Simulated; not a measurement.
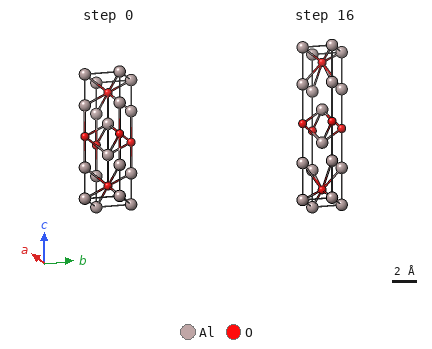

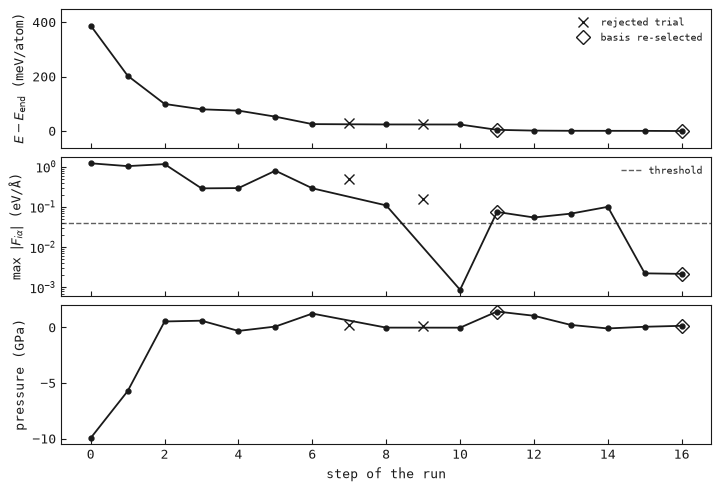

First and last geometry of a relaxation of a crystal of Al$_{5}$O$_{3}$ (a generated structure, set up in P4/mmm) (coarse preliminary run), with the history of the run. Style: ball-and-stick. Shown: the cell of the calculation, from a free direction.

These are results of an electronic-structure code, DFT PBE, scalar-relativistic, plane waves, PAW, not measurements.

Input file:
```yaml
crystal:
  lattice:
    - [3.15007514, 0.0, 0.0]
    - [0.0, 3.15007514, 0.0]
    - [0.0, 0.0, 11.0402264]
  atoms:
    - { symbol: Al, position: [0.0, 0.0, 0.25] }
    - { symbol: Al, position: [0.0, 0.0, 0.75] }
    - { symbol: Al, position: [0.0, 0.0, 0.0] }
    - { symbol: Al, position: [0.5, 0.5, 0.375] }
    - { symbol: Al, position: [0.5, 0.5, 0.625] }
    - { symbol: O, position: [0.5, 0.5, 0.125] }
    - { symbol: O, position: [0.5, 0.5, 0.875] }
    - { symbol: O, position: [0.0, 0.0, 0.5] }
basis:
  ecutwfc: 420
kpoints:
  mp_grid: { grid: [6, 6, 2] }
hamiltonian:
  xc: pbe
scf:
  occupations: { method: gaussian, width: 0.1 }
  lower_state_search: "off"
output:
  forces: true
  stress: true
  eigenvalues: true
relax:
  adjacent_minimum: "off"
  f_tol: 0.04
  max_steps: 70
  cell: { stress_tol: 0.4 }
```

Command:
```bash
dft run input.yaml --threads 1 --pin off --max-ram 2048MiB --backend cpu --events-out ev --progress --plain --runs-dir out
```

**What do the curves and the structures tell?**

It converged. The largest moves relative to the cell, 0.57 Å, are those of O6 and O7. O7 goes along +c. By element the largest moves are O 0.57 Å, Al 0.23 Å. The volume changes by −12.5 %, with a = b 3.150 → 2.660 Å (−15.6 %), c 11.040 → 13.553 Å (+22.8 %). Some distances before and after: Al4–O6 2.760 → 4.190 Å, Al1–O8 2.760 → 3.494 Å, Al3–O6 2.620 → 2.189 Å, Al1–O6 2.620 → 2.866 Å. The space group stays P4/mmm (No. 123). After 12 accepted moves (16 points after the start) the energy has fallen by 388 meV per atom. Largest force component: 1.2 eV/Å at the start, 0.0022 eV/Å at the end. Pressure: −9.94 GPa at the start and 0.15 GPa at the end. The line search rejected the trial steps at points 7, 9 of the run, counted from 0. At 2 points the geometry stayed and the basis and grid were re-selected for the new cell (energy shift of 19.6 meV per atom at most each time). Cost: 44 s on 1 thread of Arm Neoverse V2 (shared host), peak memory 0.36 GiB.
